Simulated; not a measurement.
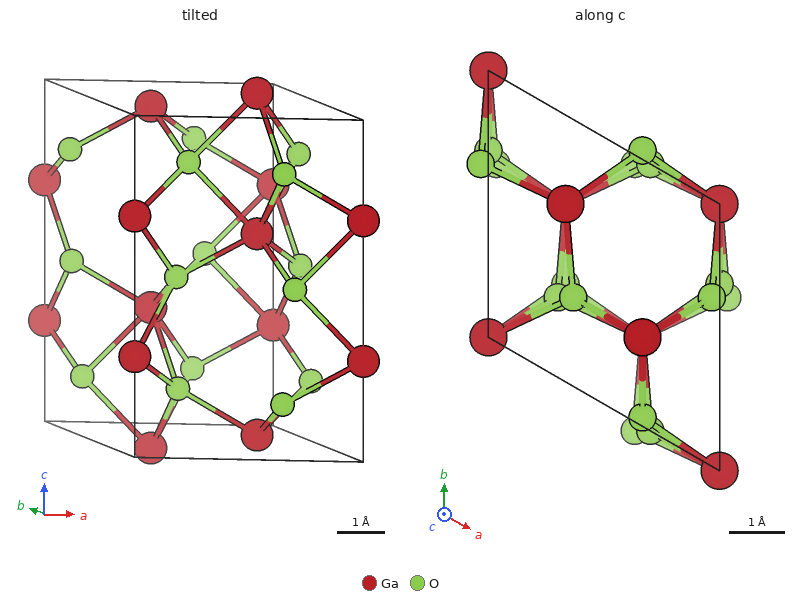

Drawn in the ball-and-stick manner and seen slightly off an axis and along the c axis. Lines trace the edges of the conventional unit cell. Cell: a = 4.93 Å, b = 4.93 Å, c = 7.43 Å, α = 90.00°, β = 90.00°, γ = 120.00°.

The structure was taken from a structure type filled with these elements by a generator (whether the compound takes this form wasn't checked). Earlier steps of the study may have refined or changed the cell and positions. It was the input of a calculation with the program.

**Describe the crystal.**

The material is Ga$_{2}$O$_{3}$. Its lattice is rhombohedral (trigonal R), its space group R32 (No. 155). With Z = 3, the cell contains 6 Ga, 9 O. The coordination shell of Ga holds six O in a distorted trigonal prismatic arrangement at about 2.0 to 2.1 Å. O bonds to four Ga at about 2.0 to 2.1 Å. The bonds build a three-dimensional framework.

Setup: DFT PBE, scalar-relativistic, plane waves, PAW; plane waves to 420 eV, k-points about 0.28 Å⁻¹ apart, Gaussian smearing of 0.02 eV, no spin polarisation.

**Metal or not?**

A semiconductor at this level, with a gap of 0.64 eV, indirect.

**Give the Bader charge of each element.**

Ga +1.85 e; O -1.23 e.

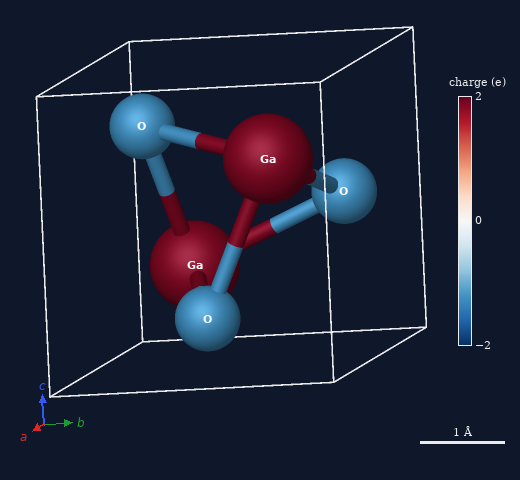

The atoms coloured by those charges. The run's cell of 5 atoms is drawn, so axes and origin can differ from the first picture.

**Does the calculation find this structure at rest?**

Yes. All forces vanish to within 0.01 eV/Å. The pressure is 0.0 GPa, close to zero.

Run time: the PBE single point behind this (5 atoms in its input) took 89 s (wall time) on one thread of Intel Xeon Platinum 8259CL (Skylake/Cascade Lake), with a peak memory of 0.43 GiB. Command: `dft run input.yaml --threads 1 --pin off --max-ram 2560MiB --backend cpu --events-out ev --progress --plain --runs-dir out`. The host was shared, so the time is rough. The program was a development build.
